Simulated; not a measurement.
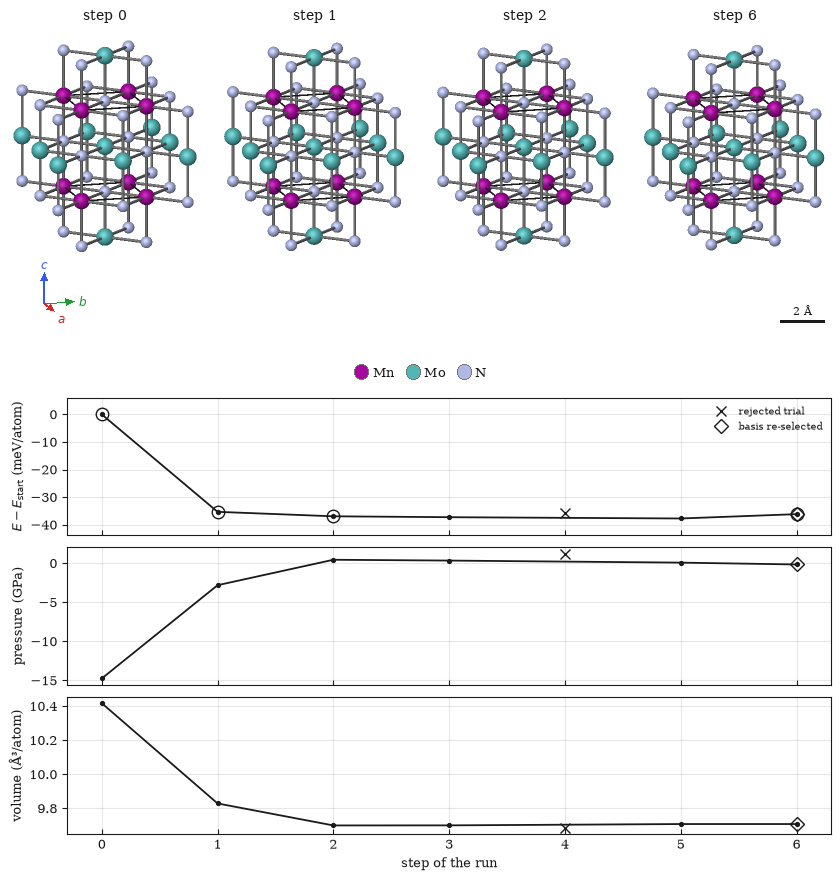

Frames of a relaxation of solid MnMoN₂ (a generated structure, set up in P4/mmm) (coarse preliminary run), marked on the history of the run. The picture is a ball-and-stick view of the cell of the calculation, seen slightly off an axis.

These are results of DFT PBE, scalar-relativistic, plane waves, PAW, not measurements. Set-up: plane-wave cutoff 420 eV; k-point mesh 6 × 6 × 4; occupations gaussian; smearing width 0.1 eV; collinear spin; cell and atoms relaxed; force threshold 0.04 eV/Å; at most 70 steps.

**What happens along the run?**

The atoms keep their places relative to the cell (all moves are under 0.005 Å). The volume changes by −6.8 %, with a = b 3.112 → 3.053 Å (−1.9 %), c 4.304 → 4.167 Å (−3.2 %). Among the contacts that change: Mn–N 2.152 → 2.084 Å, Mo–N 2.152 → 2.084 Å, Mo–Mo 3.112 → 3.053 Å, Mo–N 2.200 → 2.159 Å. The space group stays P4/mmm (No. 123). The energy falls by 36.1 meV per atom in 4 accepted moves (6 points after the start). All forces vanish by symmetry, so only the cell relaxes. Pressure: −14.75 GPa at the start and −0.16 GPa at the end. The line search rejected the trial step at point 4 of the run, counted from 0. The SCF was repeated once at an unchanged geometry on a basis and grid sized afresh for the cell, which shifted the energy by 1.6 meV per atom at most. Energy changes below include the shifts from bases selected anew. From step 0 to 1: volume −5.6 %, energy −35.3 meV per atom. From step 1 to 2: volume −1.3 %, energy −1.6 meV per atom. From step 2 to 6: energy +0.8 meV per atom.

The PBE cell relaxation behind this (4 atoms in its input) took 16 s on one thread of AMD EPYC 9R45 (Zen 5), with a peak memory of 0.41 GiB. The command was `dft run input.yaml --threads 1 --pin off --max-ram 2560MiB --backend cpu --events-out ev --progress --plain --runs-dir out`. The host was shared, so the time is rough. The program was a development build.
